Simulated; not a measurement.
```
CELL_PARAMETERS angstrom
3.08534 0.00000 0.00000
-1.54267 2.67199 0.00000
0.00000 0.00000 23.80000
ATOMIC_POSITIONS crystal
Si 0.33333 0.66667 0.37815
C 0.66667 0.33333 0.37815
```

Computed with DFT PBEsol, scalar-relativistic, plane waves, PAW.

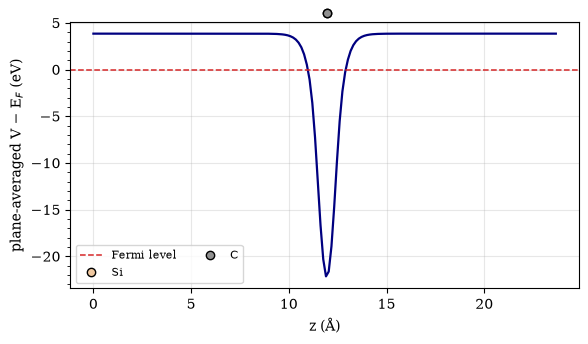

SiC (slab). Plane average of the electrostatic potential (local pseudopotential plus Hartree) felt by an electron across the slab. Circles mark the heights of the atoms.

> How far above the Fermi level of the calculation is the vacuum level?

3.8 eV. The slab has a gap, so where the Fermi level lies in it, or at its edge, is a convention, and this isn't a work function in the metallic sense.

> How thick is the slab, and how wide the vacuum?

The outermost nuclei are 0.0 Å apart, in 1 atomic plane; the rest of the cell's height, 23.8 Å, is vacuum.

Cost: a run of the PBEsol cell relaxation behind this (2 atoms in its input) took 3.8 s of wall time on 4 threads of Arm Neoverse V1, with a peak memory of 0.47 GiB. The host was shared with other jobs. The program was a development build.
